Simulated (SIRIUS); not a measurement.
## RuN: 7 runs along one coordinate

System: RuN (2 atoms in the cell).
Method: Kohn-Sham DFT of a periodic cell, PBE, dojo-sr-pbe-0.4.1-standard, no spin polarisation (SIRIUS 7.10.0).

The 7 runs differ only in the geometry, by an even scaling of the cell at fixed fractional positions. The structure was built on a prototype by a generator; it need not be a known phase.

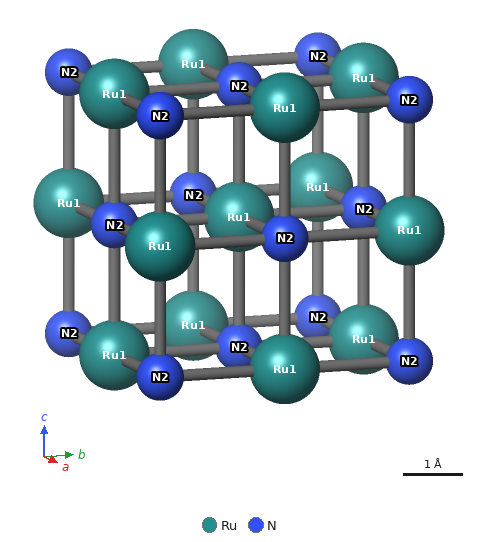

Figure 1. The structure of run 4 (ball-and-stick view of the cell 4 times as large as that of the calculation, set on its symmetry axes, seen slightly off an axis; atoms are numbered from 1 in the order of the input). An atom can appear more than once, as a periodic image.

**Input of run 4**
```
{
  "control": {
    "processing_unit": "cpu",
    "verbosity": 2,
    "num_bands_to_print": 18,
    "print_forces": true,
    "print_stress": true
  },
  "parameters": {
    "electronic_structure_method": "pseudopotential",
    "xc_functionals": ["XC_GGA_X_PBE", "XC_GGA_C_PBE"],
    "gk_cutoff": 9.2,
    "pw_cutoff": 18.4,
    "ngridk": [10, 10, 10],
    "shiftk": [0, 0, 0],
    "smearing": "fermi_dirac",
    "smearing_width": 0.0018374661,
    "num_bands": 18,
    "num_mag_dims": 0,
    "num_dft_iter": 100,
    "energy_tol": 1e-08,
    "density_tol": 1e-06
  },
  "iterative_solver": {
    "type": "davidson",
    "min_tolerance": 1e-09,
    "tolerance_scale": [0.1, 0.25]
  },
  "mixer": {
    "type": "anderson",
    "beta": 0.7,
    "max_history": 8
  },
  "settings": {
    "tol_ne": 1e-10,
    "pseudo_grid_cutoff": 6.5
  },
  "unit_cell": {
    "lattice_vectors": [
      [0.0, 4.261020360556, 4.261020360556],
      [4.261020360556, 0.0, 4.261020360556],
      [4.261020360556, 4.261020360556, 0.0]
    ],
    "atom_coordinate_units": "lattice",
    "atom_types": ["Ru", "N"],
    "atom_files": {
      "Ru": "Ru.json",
      "N": "N.json"
    },
    "atoms": {
      "Ru": [
        [0.5, 0.5, 0.5]
      ],
      "N": [
        [0.0, 0.0, 0.0]
      ]
    }
  }
}
```

Command:
```bash
upf_to_json Ru.upf
upf_to_json N.upf
OMP_NUM_THREADS=1 sirius.scf --input=sirius.json --output=out.json --task=0
```

Run 6 differs from it as follows:
```diff
-      [0.0, 4.261020360556, 4.261020360556],
-      [4.261020360556, 0.0, 4.261020360556],
-      [4.261020360556, 4.261020360556, 0.0]
+      [0.0, 4.317092848163, 4.317092848163],
+      [4.317092848163, 0.0, 4.317092848163],
+      [4.317092848163, 4.317092848163, 0.0]
```

**Results, with one run withheld**

| run | volume per atom (Å³) | free energy per atom, from the lowest run given (meV) | pressure (GPa) |
| --- | --- | --- | --- |
| 1 | 10.776 | 0.00 | −19.24 |
| 2 | 11.006 | 30.47 | −23.34 |
| 3 | 11.235 | 66.42 | −26.90 |
| 4 | 11.464 | 107.13 | −30.00 |
| 5 | 11.693 | 151.98 | −32.69 |
| 6 | 11.923 | ? | ? |
| 7 | 12.152 | 251.92 | −37.01 |

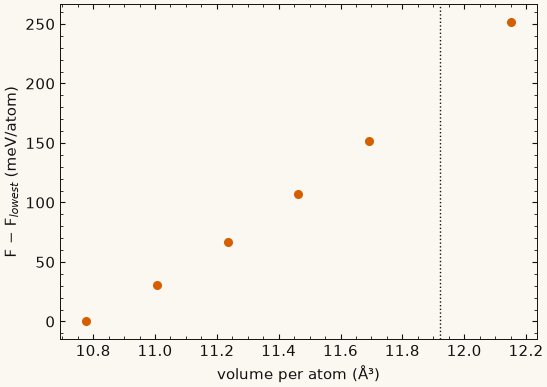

Figure 2. Free energy per atom of the runs given; the dotted line marks run 6.

What should run 6 give?

A cubic polynomial in V^(−2/3) (the Birch–Murnaghan form), fitted to the 6 runs given, misses them by at most 0.01 meV per atom. With x = V^(−2/3) − 0.19774 Å⁻², it reads F = 90.345 − 15521 x + 4.0805e+05 x² + 1.4758e+06 x³ (meV per atom). At run 6 it gives 200.56 meV per atom, and the run itself gives 200.41. The slope of the fit gives a pressure −dF/dV of −34.95 GPa there, and the run prints −35.01 GPa. The two needn't agree exactly: the fit is approximate, and the printed stress carries an error of its own. The fit has no minimum inside this range.

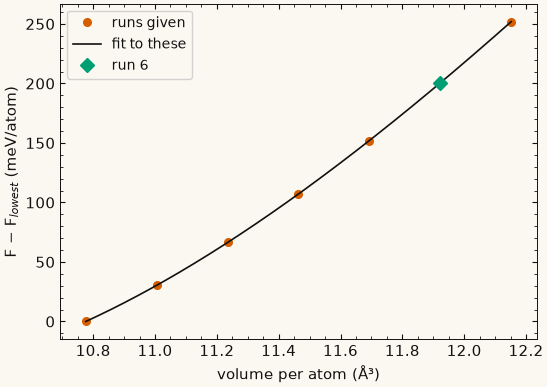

Figure 3. The fit and the withheld run.

**Some lines of the output (run 6)**
```
[...]
[find] Total energy                   :    -111.36817290 (Ha),    -222.73634579 (Ry)
[find] Free energy (E-TS)             :    -111.36974527 (Ha),    -222.73949054 (Ry)
[find] Efermi                         :       0.58824688
[find] Total energy                   :    -111.36817323 (Ha),    -222.73634646 (Ry)
[find] Free energy (E-TS)             :    -111.36974541 (Ha),    -222.73949083 (Ry)
[find] Efermi                         :       0.58833613
[find] Total energy                   :    -111.36817320 (Ha),    -222.73634640 (Ry)
[find] Free energy (E-TS)             :    -111.36974543 (Ha),    -222.73949085 (Ry)
[find] Efermi                         :       0.58831506
[find] Total energy                   :    -111.36817319 (Ha),    -222.73634639 (Ry)
[find] Free energy (E-TS)             :    -111.36974543 (Ha),    -222.73949086 (Ry)
[find] Efermi                         :       0.58831285
[find] Total energy                   :    -111.36817319 (Ha),    -222.73634638 (Ry)
[find] Efermi                         :       0.58831282
```

Notes: The cell holds an odd number of electrons but the run has no spin polarisation.

Time and hardware: 7 timed runs behind this (PBE single point; inputs of 2 atoms) took 43 to 46 s of wall time each (median 44 s), on one thread of Arm Neoverse V1. The hosts were shared with other jobs.
